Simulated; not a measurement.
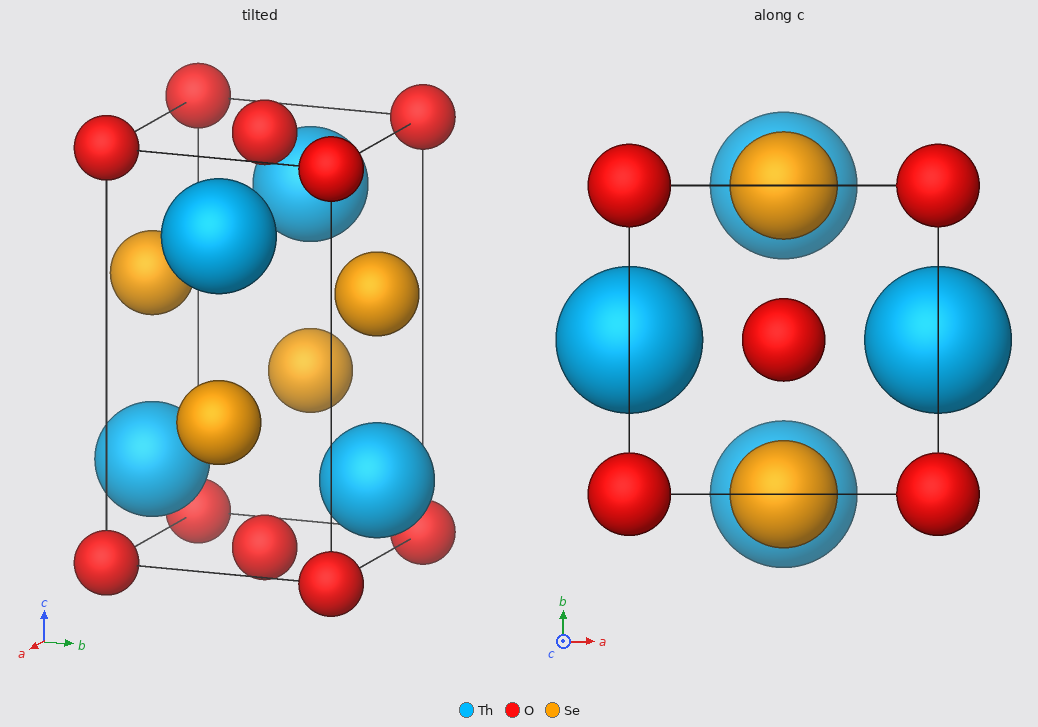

The figure gives a spheres-only picture of the atoms, viewed slightly off an axis and along the c axis. The edges of the conventional unit cell are marked.

ThSeO, PbFCl type, space group P4/nmm (No. 129), a = 4.039 Å, b = 4.039 Å, c = 7.103 Å, α = 90.00°, β = 90.00°, γ = 90.00°. The structure comes from a structure type known for this compound. Earlier steps of the study may have refined or changed the cell and positions. It was run through an electronic-structure code as a DFT input.

This one geometry was computed with an electronic-structure code (DFT, plane waves, PAW) at five levels of theory: LDA, HSE06, PBE with spin-orbit coupling, PBEsol and r2SCAN.

> Which level gives the highest pressure at this volume, and what does that say about its equilibrium volume?

Highest: PBE with spin-orbit coupling (-0.1 GPa), which points to the largest equilibrium volume. Lowest, with the smallest volume: LDA (-7.4 GPa). Levels within 0.5 GPa of each other can't be told apart.

> How does the band gap change with the level of theory?

PBE with spin-orbit coupling: a gap of 0.58 eV on the k-mesh; PBEsol: a gap of 0.70 eV on the k-mesh; LDA: a gap of 0.70 eV on the k-mesh; r2SCAN: a gap of 1.21 eV on the k-mesh; HSE06: a gap of 1.59 eV on the k-mesh.

> Collect the results in a table.

| level | cutoff (eV) | k-mesh of the run's cell | gap (eV) | pressure (GPa) |
| --- | --- | --- | --- | --- |
| LDA | 420 | 8×8×4 | 0.70 | -7.4 |
| HSE06 | 420 | 4×4×4 | 1.59 | -2.5 |
| PBE with spin-orbit coupling | 420 | 8×8×4 | 0.58 | -0.1 |
| PBEsol | 420 | 8×8×4 | 0.70 | -4.8 |
| r2SCAN | 500 | 8×8×4 | 1.21 | -0.7 |

Gaps are taken on the k-mesh, the band path or extra points of each run.

Wall times with 6 atoms in the input: PBEsol single point, 4 s; LDA single point, 4 s; r2SCAN single point, 9.8 s; PBE single point with spin-orbit coupling, 37 s; HSE06 single point, 44 s. They ran on 4 threads of Arm Neoverse V2. Launch command: `dft run input.yaml --threads 4 --pin off --max-ram 6144MiB --backend cpu --events-out ev --progress --plain --runs-dir out`. Each time covers all that its run computed. The hosts were shared, and the program was a development build.
